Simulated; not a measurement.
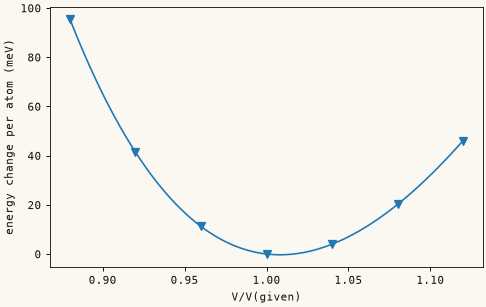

The plot gives the computed energy change per atom against V/V(given).

Method: plane-wave DFT, scalar-relativistic PAW made under PBE with cores redone for the functional, no dispersion; the given relaxed cell is scaled uniformly, energy at zero smearing counts from the unscaled cell, pressure at the given Fermi-Dirac smearing is positive in compression. Level: LDA, no spin polarisation.

> For which of these solids was it computed?
A. In, P6/mmm (No. 191), 25.0 Å³/atom
B. Sn, P6/mmm (No. 191), 25.7 Å³/atom
C. Fe, P6/mmm (No. 191), 9.7 Å³/atom

B, Sn: energy change per atom from 0.00 meV to 95.54 meV, V0 25.88 Å³/atom, B0 56.9 GPa. The others give: In, energy change per atom from 0.00 meV to 69.38 meV, V0 24.96 Å³/atom, B0 47.4 GPa; Fe, energy change per atom from 0 meV to 179 meV, V0 9.728 Å³/atom, B0 334 GPa.

For Fe, limits of the calculation: held non-magnetic: a magnetic state may lie lower.

Time and hardware: 21 timed runs behind this (inputs of 3 atoms) took 2 to 5.2 s of wall time each (median 3.4 s), on 2 threads of Arm Neoverse V1 or Arm Neoverse V2 (where recorded). Some hosts were shared with other jobs. The program was a development build.
